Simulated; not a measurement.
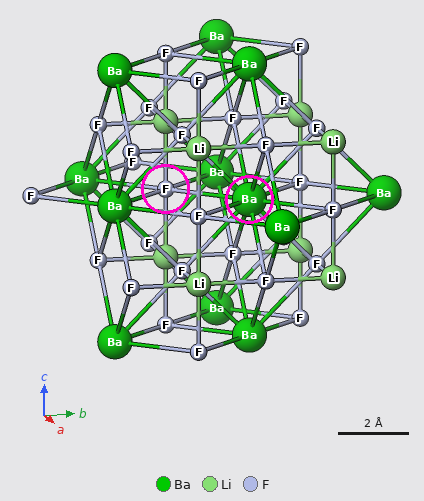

Perfect BaLiF3. A ball-and-stick model of the atoms within 5.2 Å of one point, seen slightly off an axis.

Method: DFT, PBEsol, PAW, plane waves. (plane-wave cutoff 420 eV; k-point mesh 1 × 1 × 1; mesh shifted by (0.25, 0.25, 0.25); no spin polarisation) Fermi-Dirac smearing of 0.01 eV. A uniform background neutralises the charged cell. The axes drawn are those of the host's conventional cell.

A barium atom is replaced by magnesium and a fluorine atom is taken out (a vacancy), the two sites 2.8 Å apart at the ringed places, in charge state −1. The supercell has 40 sites, and the atoms are relaxed at the host's cell.

Predict the relaxed surroundings of the defect.

Answer. In the host the Ba atom has 12 F at 2.80 Å; the Mg atom ends with 2 F at 2.07 to 2.12 Å. Around the empty F site the host had 2 Li at 1.98 Å; after relaxation the nearest atoms are 2 Li at 2.01 to 2.08 Å, 1 Mg at 2.19 Å. Of the host's atoms, a barium atom moves furthest from its site, by 0.36 Å. The Mg atom itself moves about 1.00 Å from where it was put, the exact value depending on how a shift of the host is counted.

The relaxed defect, seen from the same direction:

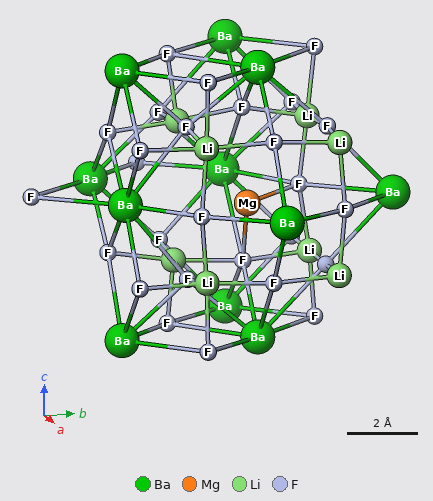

Limits of the set-up: the periodic images lie only 7.9 Å apart, so the values are limited by the cell's size; the cell is charged, on a uniform background, and energies carry no finite-size correction.

Time and hardware: the PBEsol relaxation behind this (39 atoms in its input) took 49 s of wall time on 7 threads of Arm Neoverse V2. Launch command: `dft run in.yaml --threads 7 --pin off --max-ram 13300MiB --runs-dir r --events-out ev --progress --plain`. The machine was shared, and the program was a development build.
